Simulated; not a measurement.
Consider YbSi₂ (slab).

```cif
data_structure
_symmetry_space_group_name_H-M 'P 1'
_symmetry_Int_Tables_number 1
_cell_length_a 4.0029
_cell_length_b 3.8127
_cell_length_c 27.7110
_cell_angle_alpha 90.000
_cell_angle_beta 90.000
_cell_angle_gamma 90.000
_cell_volume 422.93
loop_
_atom_site_label
_atom_site_type_symbol
_atom_site_fract_x
_atom_site_fract_y
_atom_site_fract_z
_atom_site_occupancy
Yb1 Yb 0.50000 0.00000 0.27817 1
Si1 Si 0.00000 0.50000 0.30584 1
Si2 Si 0.50000 0.50000 0.35327 1
Yb2 Yb 0.00000 0.00000 0.39512 1
Si3 Si 0.50000 0.50000 0.43691 1
Si4 Si 0.00000 0.50000 0.47829 1
Yb3 Yb 0.50000 0.00000 0.51932 1
Si5 Si 0.00000 0.50000 0.56193 1
Si6 Si 0.50000 0.50000 0.60433 1
Yb4 Yb 0.00000 0.00000 0.64384 1
Si7 Si 0.50000 0.50000 0.68884 1
Si8 Si 0.00000 0.50000 0.73412 1
```

Built by placing these elements on a known structure type; computed without spin polarisation; no Hubbard U on the f states and no spin–orbit coupling.

These are results of an electronic-structure code, DFT PBEsol, scalar-relativistic, plane waves, PAW, not measurements.

> Predict the valence pseudo-density and electron localisation function between the atoms.

Si–Si (2.32 Å): the density is about 0.51 e/Å³ at the midpoint; the ELF peaks at about 0.85 between the atoms.
Si–Si (2.34 Å): the density is about 0.49 e/Å³ at the midpoint; the ELF peaks at about 0.80 between the atoms.
Yb–Si (2.97 Å): the density is about 0.19 e/Å³ at the midpoint; the ELF peaks at about 0.65 in the valence shell of Si, 1.0 Å from its nucleus, and drops to about 0.10 between the two atoms.
Yb–Si (3.00 Å): ρ is about 0.18 e/Å³ halfway; the ELF peaks at about 0.65 in the valence shell of Si, 1.0 Å from its nucleus, and drops to about 0.10 between the two atoms.

> Does the calculation give a band gap?

It has no gap at the Fermi level in this calculation.

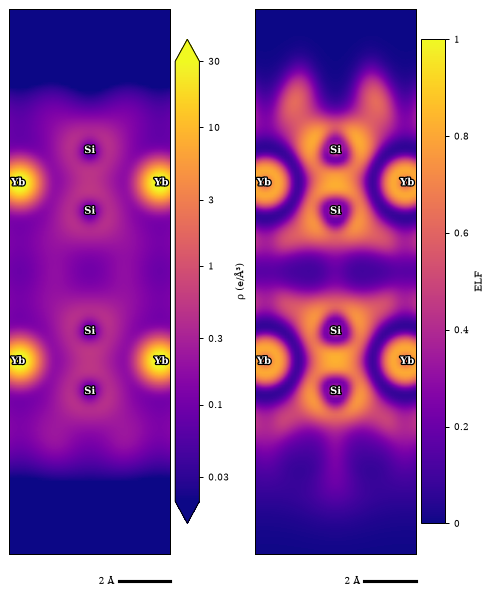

Computed valence pseudo-density and electron localisation function on the (110) plane of the calculation cell, a cut from vacuum to vacuum, in this order. 

In a PAW calculation such maps are meaningful between the atoms, not at the nuclei.

Run time: the PBEsol relaxation behind this (12 atoms in its input) needed 6.6 min (wall time) on 2 threads of Arm Neoverse V2, with a peak memory of 1 GiB. Command: `dft run input.yaml --threads 2 --pin off --max-ram 5632MiB --backend cpu --events-out ev --progress --plain --runs-dir out`. The host was shared, and the program was a development build.
